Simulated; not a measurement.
Cu₁₉Te (slab)

```xyz
40
Lattice="7.6686 0.0000 0.0000 0.0000 4.4275 0.0000 0.0000 0.0000 28.4356" Properties=species:S:1:pos:R:3 pbc="T T T"
Cu    0.0048    0.0024    9.3081
Cu    1.2732    2.2162    9.3081
Cu    2.5559    0.0093    9.3095
Cu    3.8390    2.2149    9.3101
Cu    5.1077    0.0012    9.3101
Cu    6.3908    2.2230    9.3095
Cu    1.2783    0.7435   11.2699
Cu    2.5562    2.9552   11.2676
Cu    3.8335    0.7404   11.2719
Cu    5.1132    2.9541   11.2719
Cu    6.3905    0.7415   11.2676
Cu    7.6684    2.9572   11.2699
Cu    2.5563    1.4803   13.2536
Cu    3.8324    3.6874   13.2544
Cu    5.1142    1.4736   13.2544
Cu    6.3904    3.6940   13.2536
Cu    7.6656    1.4802   13.2510
Cu    1.2811    3.6939   13.2510
Cu    0.0002    0.0074   15.2369
Cu    1.2779    2.2211   15.2369
Cu    2.5608    0.0005   15.2418
Cu    3.8368    2.2077   15.2449
Cu    5.1099    4.4214   15.2449
Cu    6.3859    2.2143   15.2418
Cu    1.2874    0.7463   17.2271
Cu    2.5650    2.9477   17.2149
Cu    3.8401    0.7287   17.2542
Cu    5.1066    2.9424   17.2542
Cu    6.3817    0.7340   17.2149
Cu    7.6593    2.9600   17.2271
Cu    2.5797    1.4743   19.2213
Cu    3.8377    3.6814   19.2407
Cu    5.1090    1.4677   19.2407
Cu    6.3669    3.6880   19.2213
Cu    7.6581    1.4839   19.1724
Cu    1.2886    3.6976   19.1724
Cu    0.0316    2.9389   21.1933
Cu    1.2465    0.7252   21.1933
Te    6.3002    0.7239   21.4484
Te    2.6465    2.9377   21.4484
```

Computed without spin polarisation.

Computed with an electronic-structure code, DFT LDA, scalar-relativistic, plane waves, PAW.

Q: What will maps of the valence pseudo-density and electron localisation function show?

A: Cu–Te (2.67 Å): ρ at the midpoint is about 0.36 e/Å³; the ELF is about 0.45 at the midpoint.

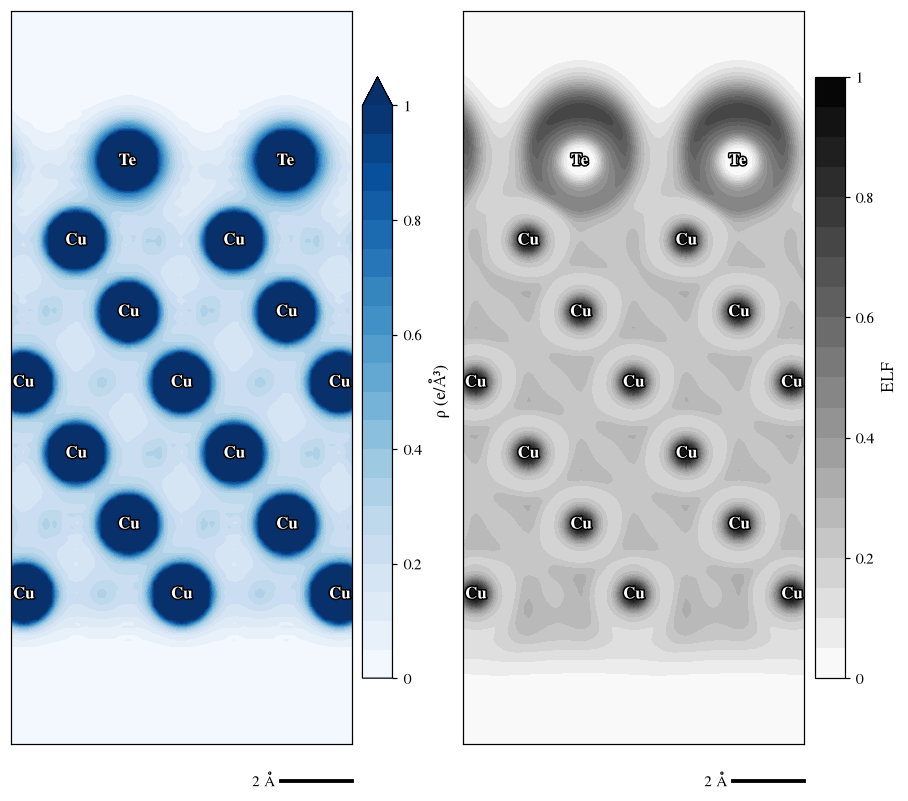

Computed valence pseudo-density and electron localisation function on the (100) plane of the calculation cell, a cut from vacuum to vacuum, in this order. 

Core electrons are frozen (PAW), and the valence fields are smoothed inside the atomic spheres.

Cost: the LDA relaxation behind this (40 atoms in its input) took 29 min of wall time on 8 threads of Intel Xeon Platinum 8488C (Sapphire Rapids), with a peak memory of 22 GiB. Command: `dft run input.yaml --threads 8 --pin off --max-ram 30720MiB --backend cpu --events-out ev --progress --plain --runs-dir out`. The host was shared, and the program was a development build.
